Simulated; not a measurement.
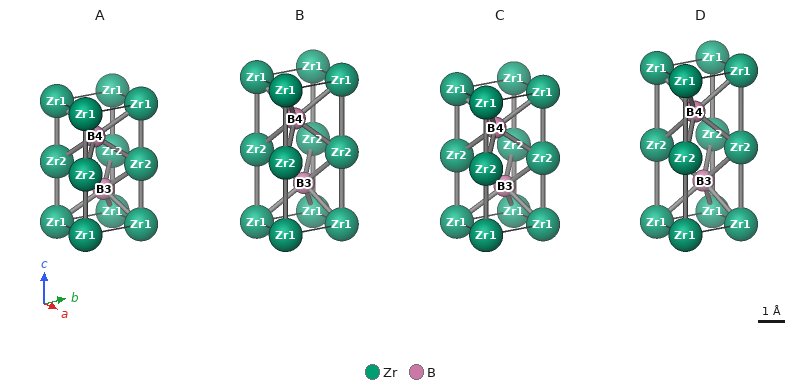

4 geometries from one relaxation of crystalline ZrB (built on the nickel arsenide_194 type) (coarse preliminary run), in shuffled order. A ball-and-stick model of the cell of the calculation, seen slightly off an axis.

Case: nickel arsenide type (P6_3/mmc, No. 194).

Computed with an electronic-structure code, DFT PBE, scalar-relativistic, plane waves, PAW. (plane-wave cutoff 420 eV; k-point mesh 6 × 6 × 4; occupations gaussian; smearing width 0.1 eV; no spin polarisation; cell and atoms relaxed; force threshold 0.04 eV/Å; at most 70 steps)

### Put them in the order of the run, from the start to the converged end.

A, C, B, D. They are steps 0, 2, 4, 10, at +3.582 eV per cell of the calculation, +1.208 eV per cell of the calculation, +0.242 eV per cell of the calculation relative to the last. Over 7 accepted moves (10 points after the start) the energy falls by 3.582 eV per cell of the calculation. All forces vanish by symmetry, so only the cell relaxes. The pressure goes from 55.84 to 0.10 GPa. The line search rejected the trial step at point 6 of the run, counted from 0. At 2 points the geometry stayed and the basis and grid were re-selected for the new cell (energy shift of 65.3 meV per cell of the calculation at most each time). No atom moves by more than 0.005 Å relative to the cell. The drawn cell changes as follows: a = b 3.393 → 3.390 Å (−0.1 %), c 4.847 → 6.174 Å (+27.4 %); the volume changes by +27.2 %. Near-neighbour distances that change, for instance: Zr1–Zr2 2.423 → 3.087 Å, Zr1–B3 2.303 → 2.493 Å. Bond angles that change, for instance: Zr1–B3–Zr2 63.5° → 76.5°, Zr1–B3–Zr1 94.9° → 85.7°, Zr1–B3–Zr2 129.7° → 133.8°. The space group stays P6_3/mmc (No. 194).

Cost: the PBE cell relaxation behind this (4 atoms in its input) needed 33 s of wall time on one thread (processor not recorded). The command was `dft run input.yaml --threads 1 --pin off --max-ram 2560MiB --backend cpu --events-out ev --progress --plain --runs-dir out`. The program was a development build.
